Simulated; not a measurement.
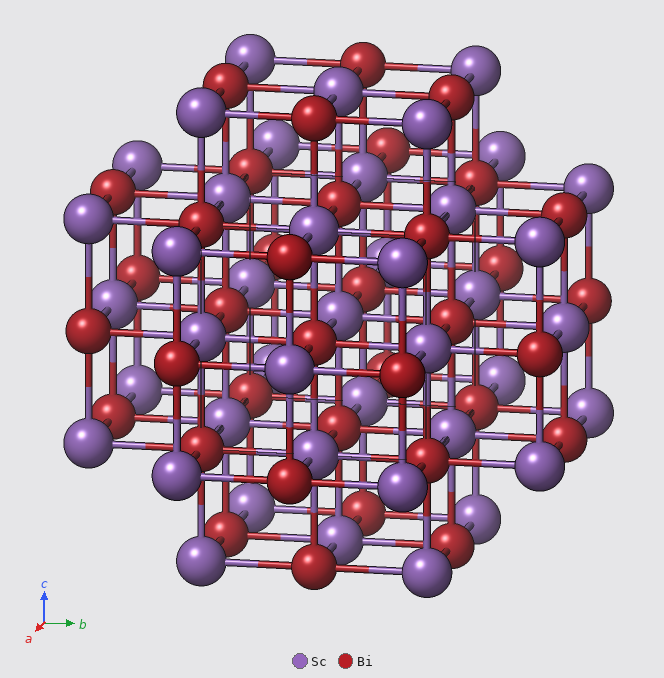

An orthographic ball-and-stick view of the structure, slightly off an axis. Thin lines show the conventional unit cell, with boundary atoms drawn in all their periodic places. Periodic images bonded to atoms of the box are shown as well.

ScBi, rock salt (NaCl type), space group Fm-3m (No. 225), a = 6.030 Å, b = 6.030 Å, c = 6.030 Å, α = 90.00°, β = 90.00°, γ = 90.00°. The structure comes from a structure type filled with these elements by a generator (whether the compound takes this form wasn't checked). Earlier steps of the study, as a rule a relaxation of our own, may have changed the cell and positions, so they can lie some per cent off the listed ones. A calculation with the program used it as input.

This one geometry was computed with an electronic-structure code (DFT, plane waves, PAW) at five levels of theory: PBE, r2SCAN, LDA, PBE with spin-orbit coupling and PBEsol.

Q: Which level gives the highest pressure at this volume, and what does that say about its equilibrium volume?

A: Highest: PBE (0.0 GPa) and PBE with spin-orbit coupling (-0.2 GPa), which points to the largest equilibrium volume. Lowest, with the smallest volume: LDA (-4.7 GPa). Levels within 0.5 GPa of each other can't be told apart.

Q: How does the band gap change with the level of theory?

A: All levels give a metal.

Q: Collect the results in a table.

A:
| level | cutoff (eV) | k-mesh of the run's cell | gap (eV) | pressure (GPa) |
| --- | --- | --- | --- | --- |
| PBE | 420 | 10×10×10 | metal | 0.0 |
| r2SCAN | 500 | 10×10×10 | metal | -0.6 |
| LDA | 420 | 10×10×10 | metal | -4.7 |
| PBE with spin-orbit coupling | 420 | 10×10×10 | metal | -0.2 |
| PBEsol | 420 | 10×10×10 | metal | -2.7 |

Gaps are taken on the k-mesh or band path of each run.

Wall times with 2 atoms in the input: LDA single point, 1.6 s; PBEsol single point, 1.6 s; r2SCAN single point, 4.6 s; PBE single point, 11 s; PBE single point with spin-orbit coupling, 12 s. They ran on 2 threads of Arm Neoverse V1. Launch command: `dft run input.yaml --threads 2 --pin off --max-ram 2662MiB --backend cpu --events-out ev --progress --plain --runs-dir out`. This isn't a like-for-like benchmark. The hosts were shared, so the times are rough. The program was a development build.
